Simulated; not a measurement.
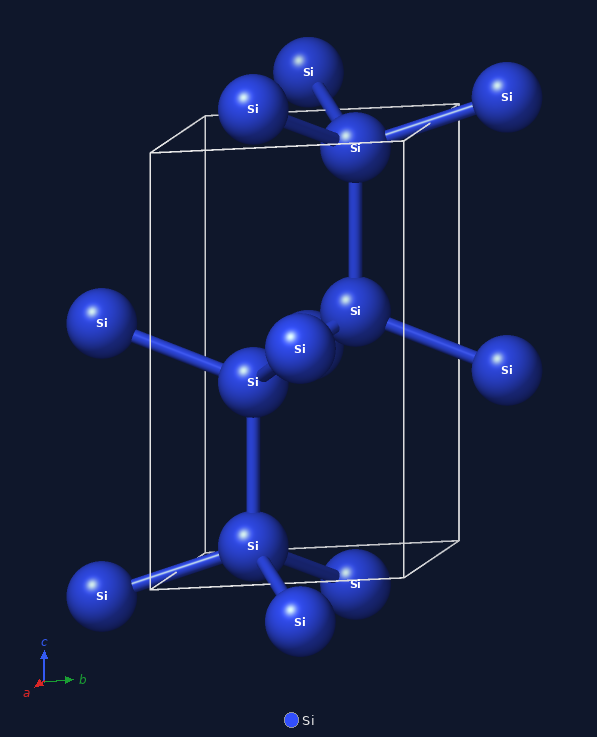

A ball-and-stick rendering, viewed slightly off an axis. The parallelepiped is the unit cell. Atoms of adjacent cells appear where they bond to atoms in the box.

Si, a = 3.904 Å, b = 3.850 Å, c = 6.341 Å, α = 90.00°, β = 90.00°, γ = 120.46°. Strictly the space group is Cmcm (No. 63, within 0.01 Å). It is a distorted form of a primitive hexagonal structure, space group P6_3/mmc (No. 194) within 0.25 Å: hexagonal diamond (lonsdaleite type). The structure was taken from a structure type filled with this element by a generator (whether the element takes this form wasn't checked). The cell was then strained or its atoms displaced on purpose. A calculation with the program used it as input.

This one geometry was computed with an electronic-structure code (DFT, plane waves, PAW) at three levels of theory: r2SCAN, HSE06 and PBE. It was relaxed with r2SCAN and then strained.

Q: Which level gives the highest pressure at this volume, and what does that say about its equilibrium volume?

A: Highest: PBE (-0.4 GPa), which points to the largest equilibrium volume. Lowest, with the smallest volume: r2SCAN (-1.7 GPa) and HSE06 (-1.9 GPa). Levels within 0.5 GPa of each other can't be told apart.

Q: How does the band gap change with the level of theory?

A: PBE: a gap of 0.22 eV, indirect; r2SCAN: a gap of 0.39 eV, indirect; HSE06: a gap of 0.76 eV, indirect.

Q: Collect the results in a table.

A:
| level | cutoff (eV) | k-mesh of the run's cell | gap (eV) | pressure (GPa) |
| --- | --- | --- | --- | --- |
| r2SCAN | 500 | 12×12×4 | 0.39 | -1.7 |
| HSE06 | 420 | 6×6×4 | 0.76 | -1.9 |
| PBE | 420 | 12×12×4 | 0.22 | -0.4 |

Gaps are taken on the k-mesh, the band path or extra points of each run.

Wall times with 4 atoms in the input: PBE single point, 2.7 s; r2SCAN single point, 6.2 s; HSE06 single point, 43 s. They ran on 4 threads (processor not recorded). The times give a sense of scale, and aren't a controlled comparison. The program was a development build.
